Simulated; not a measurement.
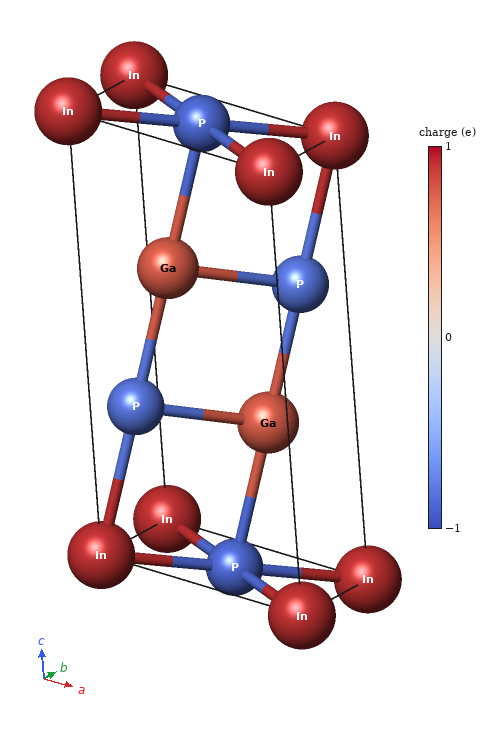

An orthographic ball-and-stick view of the structure, slightly off an axis. The parallelepiped is the cell (the run's own, in a reduced setting). The atoms of this InGa₂P₃ cell are coloured by their Bader charge.

Theory: DFT PBE, scalar-relativistic, plane waves, PAW. Numerical settings: cutoff 420 eV, k-points about 0.17 Å⁻¹ apart, Gaussian smearing of 0.1 eV, no spin polarisation.

> Give the charges by element.

Most positive: In; most negative: P. Charges: about In +0.9 e; Ga +0.7 e; P -0.8 e.

The structure comes from a structure type filled with these elements by a generator (whether the compound takes this form wasn't checked). Earlier steps of the study, as a rule a relaxation of our own, may have changed the cell and positions, so they can lie some per cent off the listed ones. It went into a calculation with the program.

Run time: the PBE single point behind this (6 atoms in its input) took 7.8 min of wall time on one thread of Intel Xeon at 2.5 GHz (Skylake/Cascade Lake), with a peak memory of 1.4 GiB. The host was shared, and the program was a development build.
